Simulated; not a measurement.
System: Pd, space group Fd-3m (No. 227).

Structure:
```
CELL_PARAMETERS angstrom
0.00000 2.94993 2.94993
2.94993 0.00000 2.94993
2.94993 2.94993 0.00000
ATOMIC_POSITIONS crystal
Pd 0.12500 0.12500 0.12500
Pd 0.87500 0.87500 0.87500
```

Input of one of the runs behind the figure:
```
crystal:
  lattice:
    - [0.0, 2.9100613941, 2.9100613941]
    - [2.9100613941, 0.0, 2.9100613941]
    - [2.9100613941, 2.9100613941, 0.0]
  atoms:
    - { symbol: Pd, position: [0.125, 0.125, 0.125] }
    - { symbol: Pd, position: [0.875, 0.875, 0.875] }
hamiltonian:
  xc: rpbe
  pseudopotentials:
    kind: paw
    paw:
      Pd: "pseudopotentials/Pd.paw"
basis:
  ecutwfc: 420
  fft_grid_basis: typed
kpoints:
  mp_grid: { grid: [10, 10, 10], shift: [0, 0, 0] }
magnetization:
  spin_polarized: false
scf:
  occupations: { method: fermi_dirac, width: 0.1 }
  lower_state_search: "off"
output:
  stress: true
```

Run as:
```bash
dft run input.yaml --threads 2 --pin off --max-ram 5120MiB --backend cpu --events-out ev --progress --plain --runs-dir out
```

How it was computed, with an electronic-structure code: plane-wave DFT, scalar-relativistic PAW made under PBE with cores redone for the functional, no dispersion; the given relaxed cell is scaled uniformly, energy at zero smearing counts from the unscaled cell, pressure at the given Fermi-Dirac smearing is positive in compression. Level: RPBE, no spin polarisation.

wave cutoff 420 eV; smearing width 0.1 eV; k mesh 10×10×10.

V(given) is 25.67 Å³/atom.

What does the calculation give for the energy change per atom and pressure against V/V(given)? The V/V(given) takes the values 0.88, 0.92, 0.96, 1.00, 1.04, 1.08, 1.12.

A third-order Birch–Murnaghan fit gives V0 = 25.62 Å³/atom, B0 = 54.2 GPa and B′ = 5.6. The energy change per atom is 80.03 meV at V/V(given) 0.88 and 50.24 meV at 1.12; the lowest computed point is at V/V(given) 1.00 (0.00 meV). The pressure falls from 9.84 GPa at V/V(given) 0.88 to −4.47 GPa at 1.12, and changes sign near 1.00.

```tsv
V/V(given)	energy change per atom (meV)	pressure (GPa)
0.88	80.03	9.84
0.92	31.80	5.68
0.96	6.88	2.47
1.00	0.00	0.00
1.04	7.03	-1.91
1.08	24.63	-3.36
1.12	50.24	-4.47
```

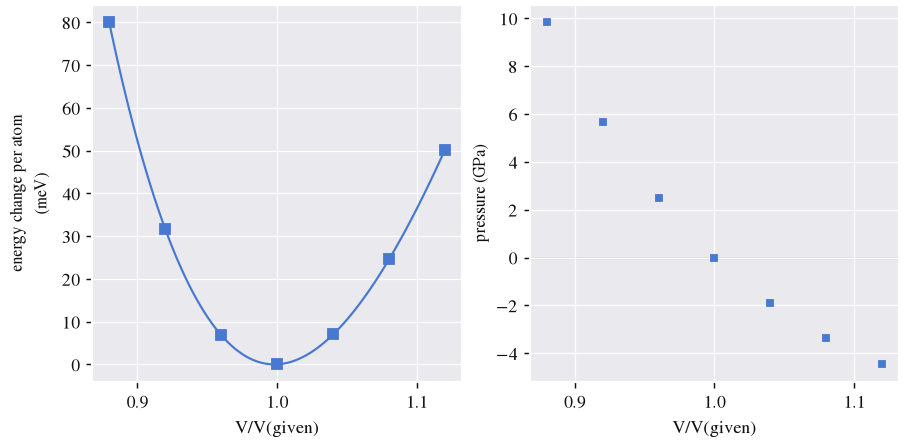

Time and hardware: 7 timed runs behind this (RPBE equation of state; inputs of 2 atoms) took 0.95 to 1.7 s of wall time each (median 1.2 s), on 2 threads of Arm Neoverse V2. The hosts were shared with other jobs. The program was a development build.
